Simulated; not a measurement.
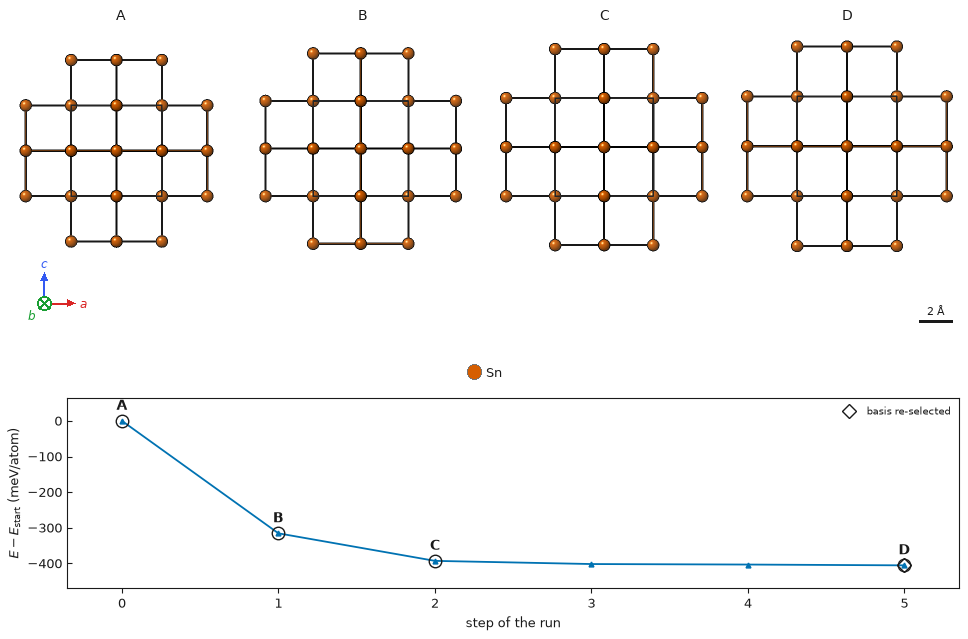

Frames of a relaxation of solid Sn (a generated structure, set up in Pm-3m) (coarse preliminary run), marked on the history of the run. Style: ball-and-stick. Shown: the cell of the calculation, along the b axis.

Method: DFT PBE, scalar-relativistic, plane waves, PAW.

The input:
```yaml
crystal:
  lattice:
    - [5.56, 0.0, 0.0]
    - [0.0, 5.56, 0.0]
    - [0.0, 0.0, 5.56]
  atoms:
    - { symbol: Sn, position: [0.5, 0.5, 0.0] }
    - { symbol: Sn, position: [0.0, 0.5, 0.5] }
    - { symbol: Sn, position: [0.5, 0.0, 0.5] }
    - { symbol: Sn, position: [0.5, 0.5, 0.5] }
    - { symbol: Sn, position: [0.5, 0.0, 0.0] }
    - { symbol: Sn, position: [0.0, 0.5, 0.0] }
    - { symbol: Sn, position: [0.0, 0.0, 0.5] }
basis:
  ecutwfc: 420
kpoints:
  mp_grid: { grid: [4, 4, 4] }
hamiltonian:
  xc: pbe
scf:
  occupations: { method: gaussian, width: 0.1 }
  lower_state_search: "off"
output:
  forces: true
  stress: true
  eigenvalues: true
relax:
  adjacent_minimum: "off"
  f_tol: 0.04
  max_steps: 70
  cell: { stress_tol: 0.4 }
```

Launched with:
```bash
dft run input.yaml --threads 1 --pin off --max-ram 2560MiB --backend cpu --events-out ev --progress --plain --runs-dir out
```

Describe the path.

The atoms keep their places relative to the cell (all moves are under 0.005 Å). Cell: a = b = c 5.560 → 6.108 Å (+9.9 %). Volume +32.6 %. Some distances before and after: Sn1–Sn4 2.780 → 3.054 Å. The space group stays Pm-3m (No. 221). Over 4 accepted moves (5 points after the start) the energy falls by 405 meV per atom. All forces vanish by symmetry, so only the cell relaxes. Pressure: 21.10 GPa at the start and 0.05 GPa at the end. At 1 point the geometry stayed and the basis and grid were re-selected for the new cell (energy shift of 2.2 meV per atom at most each time). Cost: 47 s on 1 thread of Arm Neoverse V1 (shared host), peak memory 0.48 GiB. Energy changes below include the shifts from bases selected anew. From step 0 to 1: volume +15.3 %, energy −316 meV per atom. From step 1 to 2: volume +9.3 %, energy −77.2 meV per atom. From step 2 to 5: volume +5.1 %, energy −12.6 meV per atom.
